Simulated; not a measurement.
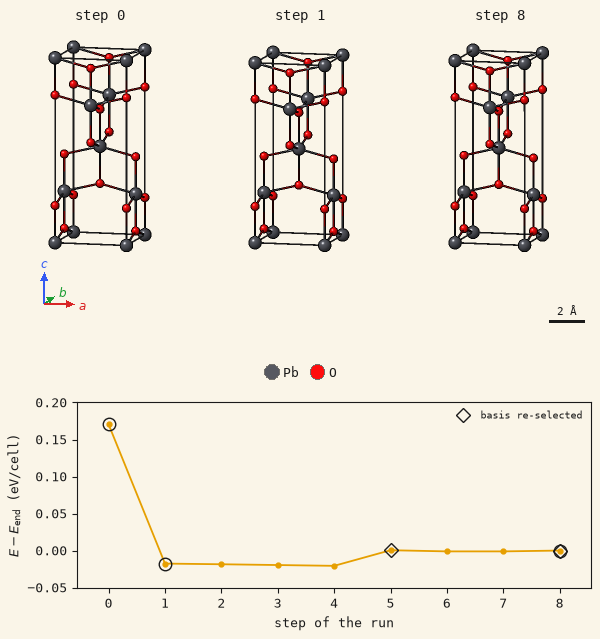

Frames of a relaxation of a crystal of PbO$_{2}$ (built on the anatase type), marked on the history of the run. Style: ball-and-stick. Shown: the conventional cell (2 times the calculation's cell), slightly off an axis. Lengths and directions refer to the drawn axes.

The calculation used DFT, LDA, plane waves, PAW.

Input file:
```yaml
crystal:
  lattice:
    - [-2.149993976, 2.149993976, 5.452770386]
    - [2.149993976, -2.149993976, 5.452770386]
    - [2.149993976, 2.149993976, -5.452770386]
  atoms:
    - { symbol: Pb, position: [0.75, 0.25, 0.5] }
    - { symbol: Pb, position: [0.0, 0.0, 0.0] }
    - { symbol: O, position: [0.548943631, 0.048943631, 0.5] }
    - { symbol: O, position: [0.798943631, 0.798943631, 0.0] }
    - { symbol: O, position: [0.201056369, 0.201056369, 0.0] }
    - { symbol: O, position: [0.951056369, 0.451056369, 0.5] }
kpoints:
  mp_grid: { grid: [8, 8, 8] }
hamiltonian:
  xc: lda
scf:
  occupations: { method: fermi_dirac, width: 0.02 }
relax:
  f_tol: 0.005
  cell: {}
output:
  write_density: true
  write_potential: true
  elf: true
  volumetric_format: npy
```

Run as
```bash
dft run input.yaml --threads 2 --pin off --max-ram 29491MiB --backend cpu --events-out ev --progress --plain --runs-dir out
```

**What happens along the run?**

The energy falls by 0.170 eV per cell of the calculation in 6 accepted moves (8 points after the start). Largest force component: 0.23 eV/Å at the start, under 0.0001 eV/Å at the end. The pressure goes from −7.58 to −0.01 GPa. The SCF was repeated twice at an unchanged geometry on a basis and grid sized afresh for the cell, which shifted the energy by 21.1 meV per cell of the calculation at most. No atom moves by more than 0.005 Å relative to the cell. The volume changes by −6.8 %, with a = b 4.300 → 4.183 Å (−2.7 %), c 10.906 → 10.738 Å (−1.5 %). Some distances before and after: Pb1–O4 2.215 → 2.156 Å, Pb1–O3 2.193 → 2.162 Å. The space group stays I4_1/amd (No. 141). Cost: 31 s on 2 threads of AMD EPYC 7R13 Processor (Zen 3), with other jobs on the host, peak memory 0.61 GiB. Energy changes below include the shifts from bases selected anew. From step 0 to 1: volume −7.5 %, energy −0.188 eV per cell of the calculation. From step 1 to 8: volume +0.8 %, energy +17.6 meV per cell of the calculation.

```json
{"step": "0", "E − E(0), meV/atom": "0.00", "largest force component, eV/Å": "0.2311", "pressure, GPa": "-7.58", "volume, Å³/atom": "16.804", "note": ""}
{"step": "1", "E − E(0), meV/atom": "-31.33", "largest force component, eV/Å": "0.0985", "pressure, GPa": "1.58", "volume, Å³/atom": "15.542", "note": ""}
{"step": "2", "E − E(0), meV/atom": "-31.49", "largest force component, eV/Å": "0.0253", "pressure, GPa": "-0.18", "volume, Å³/atom": "15.740", "note": ""}
{"step": "3", "E − E(0), meV/atom": "-31.66", "largest force component, eV/Å": "0.0197", "pressure, GPa": "-0.08", "volume, Å³/atom": "15.725", "note": ""}
{"step": "4", "E − E(0), meV/atom": "-31.84", "largest force component, eV/Å": "0.0028", "pressure, GPa": "0.00", "volume, Å³/atom": "15.707", "note": ""}
{"step": "5", "E − E(0), meV/atom": "-28.33", "largest force component, eV/Å": "0.0026", "pressure, GPa": "-0.37", "volume, Å³/atom": "15.707", "note": "same geometry, new basis"}
{"step": "6", "E − E(0), meV/atom": "-28.59", "largest force component, eV/Å": "0.0051", "pressure, GPa": "-0.02", "volume, Å³/atom": "15.660", "note": ""}
{"step": "7", "E − E(0), meV/atom": "-28.59", "largest force component, eV/Å": "0.0000", "pressure, GPa": "0.00", "volume, Å³/atom": "15.660", "note": ""}
{"step": "8", "E − E(0), meV/atom": "-28.40", "largest force component, eV/Å": "0.0000", "pressure, GPa": "-0.01", "volume, Å³/atom": "15.660", "note": "same geometry, new basis"}
```
